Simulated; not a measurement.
# Run report: CuCl, geometry relaxation (part 1 of 2)

System: CuCl (2 atoms in the cell).
Method: DFT, PBE, PAW with the program's default frozen-core files, scalar-relativistic, no spin polarisation.

The structure was built on a prototype by a generator; it need not be a known phase. Its volume is 0.81 times that of the source entry. It belongs to a series of runs on one base structure; here: zincblende relaxed under pressure, PAW files. Figures and captions count atoms from 1; the log counts them from 0 in places.

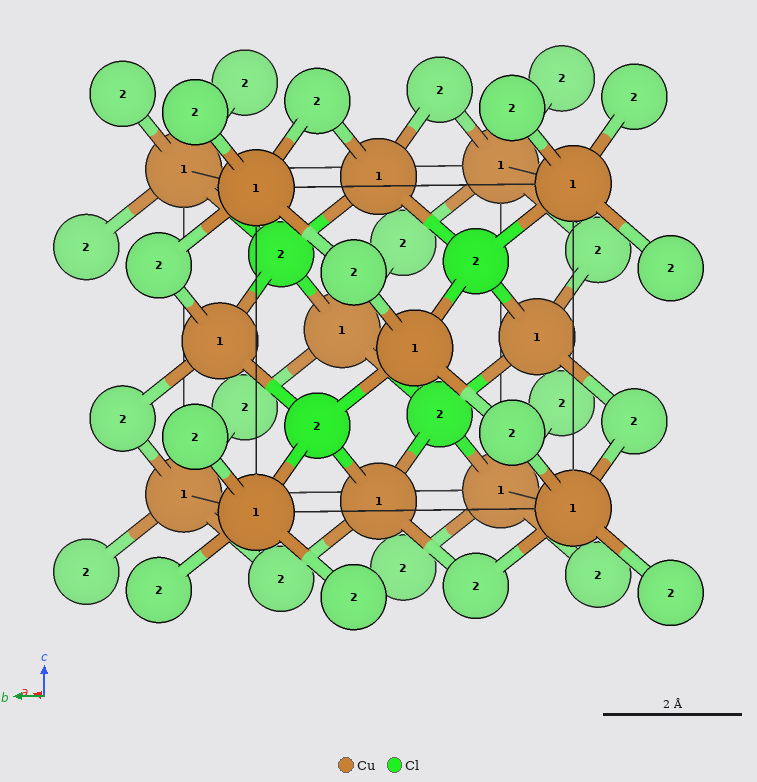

**Figure 1.** The input geometry (ball-and-stick view of the cell 4 times as large as that of the calculation, set on its symmetry axes, seen at an oblique angle; neighbours outside the cell are drawn fainter; atoms are numbered from 1 in the order of the input).

**Summary**

```tsv
quantity	value
outcome	converged
space group (tolerance 0.01 Å)	F-43m (216)
electrons treated	26
free energy	−7704.4097 eV
Fermi energy	13.581 eV
pressure	39.99 GPa
final volume	28.34 Å³
largest force (length of the vector) at the end	under 0.001 eV/Å
final cell	a = 3.422 Å, b = 3.422 Å, c = 3.422 Å, α = 60.00°, β = 60.00°, γ = 60.00°
hardware	2 threads of Arm Neoverse V1, 24 GiB of memory available, shared host
wall time	13 s (CPU time 26 s)
peak memory	0.36 GiB
```

**Notes**

The run has no spin polarisation, so a magnetic state may lie lower. The cell was relaxed to the target pressure of the input; what is minimised is then the enthalpy E + pV.

**The input**
```yaml
crystal:
  lattice:
    - [0.0, 2.3663438296, 2.3663438296]
    - [2.3663438296, 0.0, 2.3663438296]
    - [2.3663438296, 2.3663438296, 0.0]
  atoms:
    - { symbol: Cu, position: [0.0, 0.0, 0.0] }
    - { symbol: Cl, position: [0.25, 0.25, 0.25] }
kpoints:
  mp_grid: { grid: [14, 14, 14] }
scf:
  occupations: { method: fermi_dirac, width: 0.1 }
hamiltonian:
  xc: pbe
  pseudopotentials: { kind: paw }
output:
  forces: true
  stress: true
  eigenvalues: true
relax:
  f_tol: 0.005
  max_steps: 40
  cell: { p_target: 40.0, stress_tol: 0.03 }
```

Command:
```bash
dft run input.yaml --threads 2 --pin off --max-ram 5120MiB --backend cpu --events-out ev --progress --plain --runs-dir out
```

**Log**
```
Engine: dft, aarch64-unknown-linux-gnu
Pseudopotentials: kind: paw
Pseudopotential: Cu, paw, valence charge 19, recommended cutoff 420 eV (normal), Cu.paw
Pseudopotential: Cl, paw, valence charge 7, recommended cutoff 420 eV (normal), Cl.paw
Functional definition: PBE
  parameter kappa = 0.804
  parameter beta = 0.06672455060314922
  exchange = pbe_x(kappa = kappa, mu = beta*pi^2/3)
  correlation = pbe_c(beta = beta)
Crystal: 2 atoms, lattice volume = 26.501 Å³
Basis set: ecut = 420 eV, 531 PW (Γ), exchange–correlation on 48×48×48 points (8 copies of the dense FFT grid, shifted against one another)
Bands: 17, of which v1, the nominal top of the filled ones, is band 13 counted from 1 (12 counted from 0)
Symmetry: 24 space group operations
Space group: F-43m (ITA 216), of the structure as read, at distance tolerance 3.0e-5 Å
k-points: 104 of 2744 (time reversal used)
Non-local potential: Cu, projectors of the file, l = 0: 3, l = 1: 2, l = 2: 3, l = 3: 1
Non-local potential: Cl, projectors of the file, l = 0: 2, l = 1: 2, l = 2: 2
PAW form: soft (Blöchl's): semilocal exchange-correlation on the pseudo side does not see the compensation charge
PAW one-centre angular grid: Cu, 590 points (default); XC on 64 Gauss nodes
PAW one-centre angular grid: Cl, 110 points (default); XC on 64 Gauss nodes
Initial density: superposition of atomic densities (neutral atoms: chi_scale 0, normalization atom), corrected by the library's trained network
Initial wavefunctions: pseudopotential atomic-orbital guess
Functional: x = pbe(κ = 0.804, μ = 0.2195149727645171), c = pbe(β = 0.06672455060314922)
SCF iter   1: F=—  HF=-7703.863071 eV  |F-HF|=—  |Δ(HF+E_count)|=         —  Δρ=7.94e-3  dr2=1.00e-2  ethr=1.77e-3  ⟨swp⟩=5.1  Hψ=9016  notcnv=0
preconditioner: auto → none  [insulator: Δε(μ)=1.522 eV  Ē_g=12.854 eV  σ=0.100 eV  W_gap=1.00  n_scr=14 (ndim 8)  ℏωp=30.6 eV  f_vac=0.027  D(μ)=0.00/eV (n_scr^D=0)  ε∞_Penn≈6.7]
SCF iter   2: F=—  HF=-7703.863877 eV  |F-HF|=—  |Δ(HF+E_count)|=   8.06e-4  Δρ=8.40e-3  dr2=1.13e-2  ethr=3.86e-5  ⟨swp⟩=2.1  Hψ=4233  notcnv=0
SCF iter   3: F=—  HF=-7703.860741 eV  |F-HF|=—  |Δ(HF+E_count)|=   3.14e-3  Δρ=2.06e-3  dr2=6.49e-4  ethr=3.86e-5  ⟨swp⟩=2.8  Hψ=3270  notcnv=0
SCF iter   4: F=—  HF=-7703.860815 eV  |F-HF|=—  |Δ(HF+E_count)|=   7.36e-5  Δρ=1.74e-4  dr2=4.79e-6  ethr=2.50e-6  ⟨swp⟩=2.0  Hψ=2418  notcnv=0
SCF iter   5: F=—  HF=-7703.860807 eV  |F-HF|=—  |Δ(HF+E_count)|=   7.40e-6  Δρ=6.08e-5  dr2=5.43e-7  ethr=1.84e-8  ⟨swp⟩=2.0  Hψ=2684  notcnv=0
SCF iter   6: F=-7703.860809 eV  HF=-7703.860809 eV  |F-HF|=1.47e-8  |Δ(HF+E_count)|=   1.16e-6  Δρ=1.20e-5  dr2=2.09e-8  ethr=3.85e-10  ⟨swp⟩=6.0  Hψ=8225  notcnv=0
SCF 1 converged in 6 iterations: F = -7703.860809 eV  dr2 = 2.09e-8
  greatest PAW one-centre occupation: 1.000 electrons in one spin orbital (limit 2), on the Cu atom at site 0 (counted from 0), in its partial waves of l = 0
relax step   1: F+E_penalty+E_count = -7703.86080865 eV  Δ(F+E_penalty+E_count) = +0.000e0 eV  max|allowed force component| = 7.401e-17 eV/Å  Δτ_max = 0.0000 Å  P = +56.661 GPa  Ω = 26.501 Å³  (6 SCF iters, dr2 threshold 1.00e-7 eV, accepted)
Crystal: 2 atoms, lattice volume = 28.510 Å³
Basis set: ecut = 420 eV, 537 PW (Γ), exchange–correlation on 48×48×48 points (8 copies of the dense FFT grid, shifted against one another)
Initial density: handed on by an earlier stage of this run
Initial wavefunctions: those handed on with the density
iter 1 solved again at ethr=1.15e-4 eV; its pass at ethr=3.10e-3 eV (dr2=3.00e-2 eV) is discarded
SCF iter   1: F=—  HF=-7704.457388 eV  |F-HF|=—  |Δ(HF+E_count)|=         —  Δρ=1.27e-2  dr2=3.07e-2  ethr=1.15e-4  ⟨swp⟩=1.0  Hψ=10491  notcnv=0
preconditioner: auto → none  [insulator: Δε(μ)=1.488 eV  Ē_g=12.453 eV  σ=0.100 eV  W_gap=1.00  n_scr=14 (ndim 8)  ℏωp=29.5 eV  f_vac=0.047  D(μ)=0.00/eV (n_scr^D=0)  ε∞_Penn≈6.6]
SCF iter   2: F=—  HF=-7704.461113 eV  |F-HF|=—  |Δ(HF+E_count)|=   3.73e-3  Δρ=1.41e-2  dr2=3.64e-2  ethr=1.15e-4  ⟨swp⟩=2.1  Hψ=3439  notcnv=0
SCF iter   3: F=—  HF=-7704.451109 eV  |F-HF|=—  |Δ(HF+E_count)|=   1.00e-2  Δρ=1.37e-3  dr2=3.89e-4  ethr=1.15e-4  ⟨swp⟩=2.0  Hψ=3516  notcnv=0
SCF iter   4: F=—  HF=-7704.451034 eV  |F-HF|=—  |Δ(HF+E_count)|=   7.46e-5  Δρ=3.00e-4  dr2=2.52e-5  ethr=1.49e-6  ⟨swp⟩=2.0  Hψ=2599  notcnv=0
SCF iter   5: F=—  HF=-7704.451030 eV  |F-HF|=—  |Δ(HF+E_count)|=   4.44e-6  Δρ=1.08e-4  dr2=3.09e-6  ethr=9.71e-8  ⟨swp⟩=2.0  Hψ=2578  notcnv=0
SCF iter   6: F=-7704.451032 eV  HF=-7704.451032 eV  |F-HF|=4.35e-8  |Δ(HF+E_count)|=   2.44e-6  Δρ=2.33e-5  dr2=9.53e-8  ethr=7.69e-10  ⟨swp⟩=4.7  Hψ=9377  notcnv=0
SCF 2 converged in 6 iterations: F = -7704.451032 eV  dr2 = 9.53e-8
relax step   2: F+E_penalty+E_count = -7704.45103202 eV  Δ(F+E_penalty+E_count) = -5.902e-1 eV  max|allowed force component| = 6.765e-17 eV/Å  Δτ_max = 0.0000 Å  P = +38.690 GPa  Ω = 28.510 Å³  energy of the carried Pulay correction = -1.082e-3 eV  (6 SCF iters, dr2 threshold 2.00e-7 eV, accepted)
Crystal: 2 atoms, lattice volume = 28.353 Å³
iter 1 solved again at ethr=6.63e-7 eV; its pass at ethr=3.10e-3 eV (dr2=1.72e-4 eV) is discarded
SCF iter   1: F=—  HF=-7704.412734 eV  |F-HF|=—  |Δ(HF+E_count)|=         —  Δρ=9.01e-4  dr2=1.45e-4  ethr=6.63e-7  ⟨swp⟩=2.0  Hψ=9772  notcnv=0
preconditioner: auto → none  [insulator: Δε(μ)=1.373 eV  Ē_g=12.413 eV  σ=0.100 eV  W_gap=0.99  n_scr=14 (ndim 8)  ℏωp=29.6 eV  f_vac=0.035  D(μ)=0.00/eV (n_scr^D=0)  ε∞_Penn≈6.7]
SCF iter   2: F=—  HF=-7704.412739 eV  |F-HF|=—  |Δ(HF+E_count)|=   4.87e-6  Δρ=9.36e-4  dr2=1.61e-4  ethr=5.59e-7  ⟨swp⟩=2.1  Hψ=3027  notcnv=0
SCF iter   3: F=—  HF=-7704.412694 eV  |F-HF|=—  |Δ(HF+E_count)|=   4.50e-5  Δρ=2.51e-4  dr2=9.48e-6  ethr=5.59e-7  ⟨swp⟩=2.9  Hψ=3005  notcnv=0
SCF iter   4: F=—  HF=-7704.412692 eV  |F-HF|=—  |Δ(HF+E_count)|=   1.61e-6  Δρ=3.70e-5  dr2=2.47e-7  ethr=3.65e-8  ⟨swp⟩=2.3  Hψ=2229  notcnv=0
SCF iter   5: F=-7704.412692 eV  HF=-7704.412692 eV  |F-HF|=3.54e-9  |Δ(HF+E_count)|=   7.86e-9  Δρ=6.26e-6  dr2=1.02e-8  ethr=7.69e-10  ⟨swp⟩=4.7  Hψ=6886  notcnv=0
SCF 3 converged in 5 iterations: F = -7704.412692 eV  dr2 = 1.02e-8
relax step   3: F+E_penalty+E_count = -7704.41269233 eV  Δ(F+E_penalty+E_count) = +3.834e-2 eV  max|allowed force component| = 3.643e-17 eV/Å  Δτ_max = 0.0000 Å  P = +39.881 GPa  Ω = 28.353 Å³  energy of the carried Pulay correction = -1.001e-3 eV  (5 SCF iters, dr2 threshold 2.00e-7 eV, accepted)
Crystal: 2 atoms, lattice volume = 28.338 Å³
iter 1 solved again at ethr=5.94e-9 eV; its pass at ethr=3.10e-3 eV (dr2=1.54e-6 eV) is discarded
SCF iter   1: F=—  HF=-7704.408845 eV  |F-HF|=—  |Δ(HF+E_count)|=         —  Δρ=8.35e-5  dr2=1.27e-6  ethr=5.94e-9  ⟨swp⟩=2.0  Hψ=9786  notcnv=0
preconditioner: auto → none  [insulator: Δε(μ)=1.382 eV  Ē_g=12.421 eV  σ=0.100 eV  W_gap=0.99  n_scr=14 (ndim 8)  ℏωp=29.6 eV  f_vac=0.035  D(μ)=0.00/eV (n_scr^D=0)  ε∞_Penn≈6.7]
SCF iter   2: F=—  HF=-7704.408833 eV  |F-HF|=—  |Δ(HF+E_count)|=   1.19e-5  Δρ=8.60e-5  dr2=1.39e-6  ethr=4.89e-9  ⟨swp⟩=2.2  Hψ=3032  notcnv=0
SCF iter   3: F=—  HF=-7704.408833 eV  |F-HF|=—  |Δ(HF+E_count)|=   3.70e-7  Δρ=2.46e-5  dr2=9.07e-8  ethr=4.89e-9  ⟨swp⟩=2.7  Hψ=2859  notcnv=0
SCF iter   4: F=-7704.408833 eV  HF=-7704.408833 eV  |F-HF|=8.22e-10  |Δ(HF+E_count)|=   9.39e-9  Δρ=3.14e-6  dr2=2.37e-9  ethr=1.35e-10  ⟨swp⟩=4.0  Hψ=5887  notcnv=0
SCF 4 converged in 4 iterations: F = -7704.408833 eV  dr2 = 2.37e-9
relax step   4: F+E_penalty+E_count = -7704.40883283 eV  Δ(F+E_penalty+E_count) = +3.860e-3 eV  max|allowed force component| = 8.847e-17 eV/Å  Δτ_max = 0.0000 Å  P = +40.000 GPa  Ω = 28.338 Å³  energy of the carried Pulay correction = -9.926e-4 eV  (4 SCF iters, dr2 threshold 3.52e-8 eV, accepted)
Initial wavefunctions: pseudopotential atomic-orbital guess (no wavefunctions were taken with the density)
iter 1 solved again at ethr=5.02e-7 eV; its pass at ethr=3.10e-3 eV (dr2=1.31e-4 eV) is discarded
SCF iter   1: F=—  HF=-7704.405696 eV  |F-HF|=—  |Δ(HF+E_count)|=         —  Δρ=1.08e-3  dr2=9.14e-6  ethr=5.02e-7  ⟨swp⟩=3.0  Hψ=13524  notcnv=0
preconditioner: auto → none  [insulator: Δε(μ)=1.387 eV  Ē_g=12.424 eV  σ=0.100 eV  W_gap=0.99  n_scr=14 (ndim 8)  ℏωp=29.6 eV  f_vac=0.035  D(μ)=0.00/eV (n_scr^D=0)  ε∞_Penn≈6.7]
SCF iter   2: F=—  HF=-7704.408768 eV  |F-HF|=—  |Δ(HF+E_count)|=   3.07e-3  Δρ=5.42e-4  dr2=2.09e-6  ethr=3.52e-8  ⟨swp⟩=2.0  Hψ=2624  notcnv=0
SCF iter   3: F=—  HF=-7704.409685 eV  |F-HF|=—  |Δ(HF+E_count)|=   9.16e-4  Δρ=1.66e-4  dr2=2.70e-6  ethr=8.04e-9  ⟨swp⟩=2.0  Hψ=3019  notcnv=0
SCF iter   4: F=—  HF=-7704.409712 eV  |F-HF|=—  |Δ(HF+E_count)|=   2.69e-5  Δρ=6.77e-5  dr2=3.17e-7  ethr=8.04e-9  ⟨swp⟩=2.7  Hψ=2968  notcnv=0
SCF iter   5: F=—  HF=-7704.409721 eV  |F-HF|=—  |Δ(HF+E_count)|=   9.13e-6  Δρ=1.66e-5  dr2=7.08e-9  ethr=1.22e-9  ⟨swp⟩=2.0  Hψ=2509  notcnv=0
SCF iter   6: F=—  HF=-7704.409721 eV  |F-HF|=—  |Δ(HF+E_count)|=   8.37e-7  Δρ=1.47e-6  dr2=3.24e-10  ethr=2.72e-11  ⟨swp⟩=2.0  Hψ=2675  notcnv=0
SCF iter   7: F=-7704.409722 eV  HF=-7704.409722 eV  |F-HF|=1.73e-11  |Δ(HF+E_count)|=   4.01e-9  Δρ=1.16e-7  dr2=2.51e-12  ethr=1.00e-12  ⟨swp⟩=4.0  Hψ=8525  notcnv=0
SCF 5 converged in 7 iterations: F = -7704.409722 eV  dr2 = 2.51e-12
relax step   5: F+E_penalty+E_count = -7704.40972150 eV  Δ(F+E_penalty+E_count) = -8.887e-4 eV  max|allowed force component| = 1.047e-16 eV/Å  Δτ_max = 0.0000 Å  P = +39.987 GPa  Ω = 28.338 Å³  stress off target by 1.25e-2 GPa  SCF on the basis re-selected at this cell (its energy is not comparable with the rows above)  (7 SCF iters)
```
